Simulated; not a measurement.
**YC₂: density, localisation and related maps**

```
CELL_PARAMETERS angstrom
2.83778 0.00000 0.00000
-1.41889 2.45759 0.00000
0.00000 0.00000 13.70780
ATOMIC_POSITIONS crystal
Y 0.00000 0.00000 0.00000
Y 0.66667 0.33333 0.33333
Y 0.33333 0.66667 0.66667
C 0.66667 0.33333 0.15069
C 0.33333 0.66667 0.48402
C 0.00000 0.00000 0.81736
C 0.00000 0.00000 0.18264
C 0.66667 0.33333 0.51598
C 0.33333 0.66667 0.84931
```

Space group R-3m; started from the cadmium chloride_166 prototype, which need not be the ambient phase; computed without spin polarisation.

Method: DFT PBE, scalar-relativistic, plane waves, PAW.

The density is the valence pseudo-density of a PAW calculation; it isn't the true density close to the nuclei.

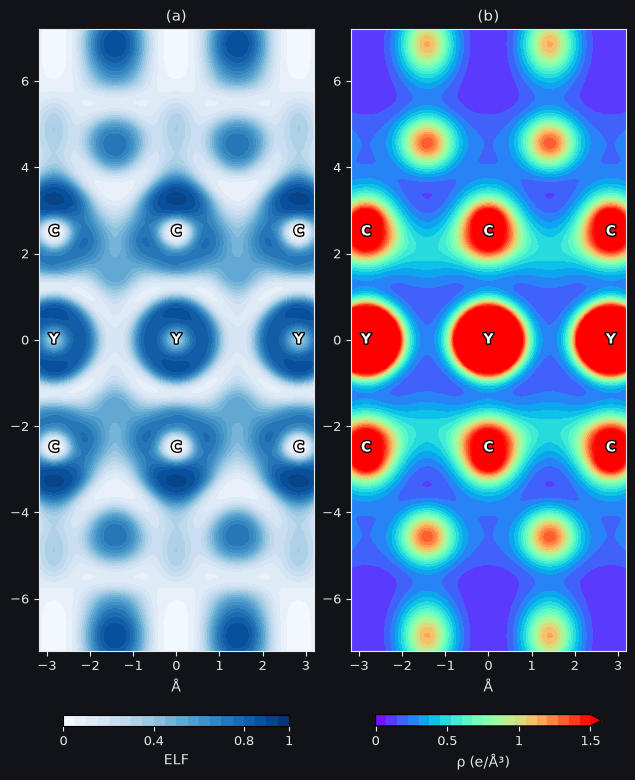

Figure 1. (a) electron localisation function; (b) valence charge density (pseudo) on the (010) plane of the conventional cell.

### What does the map show?

- The plane passes through Y and C nuclei.
- Atoms just off the plane (Y, 0.8 Å away and C, 0.8 Å away) can leave unmarked features too.
- Y–C (2.50 Å): ρ is about 0.29 e/Å³ halfway; the ELF peaks at about 0.70 in the valence shell of C, 0.7 Å from its nucleus, and drops to about 0.10 between the two atoms: no localised pair shows between them.
- Between the atoms the lowest density in this plane is 0.07 e/Å³.
- The features right at Y lie inside the PAW spheres, where the map follows smoothed inner orbitals and isn't to be read closely.

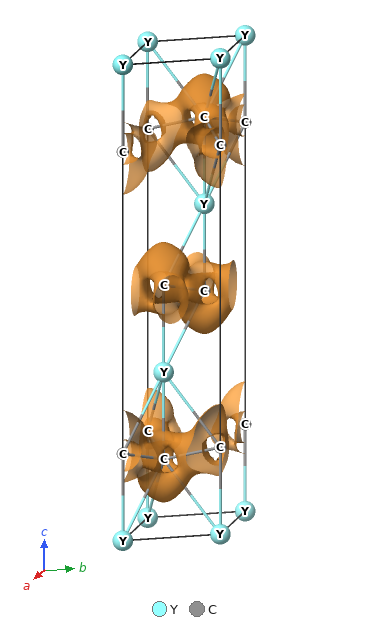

Figure 2. Isosurface of the ELF at 0.65 (orange), seen slightly off an axis. Core shells and regions of very low density are left out. Sticks mark near contacts.

### What do the ELF domains correspond to?

The ELF exceeds this value in sheets that run through the cell in two directions, counted in one cell of 9 atoms. Regions shared between cells count once. Along the contacts the grid gives the following. C–C (1.70 Å): the ELF peaks at about 0.90 between the atoms.

### Metal or insulator at this level of theory?

It has no gap at the Fermi level in this calculation.

The PBE cell relaxation behind this (3 atoms in its input) took 66 s of wall time on one thread of Arm Neoverse V2, with a peak memory of 0.53 GiB. Command: `dft run input.yaml --threads 1 --pin off --max-ram 2560MiB --backend cpu --events-out ev --progress --plain --runs-dir out`. The host was shared, and the program was a development build.
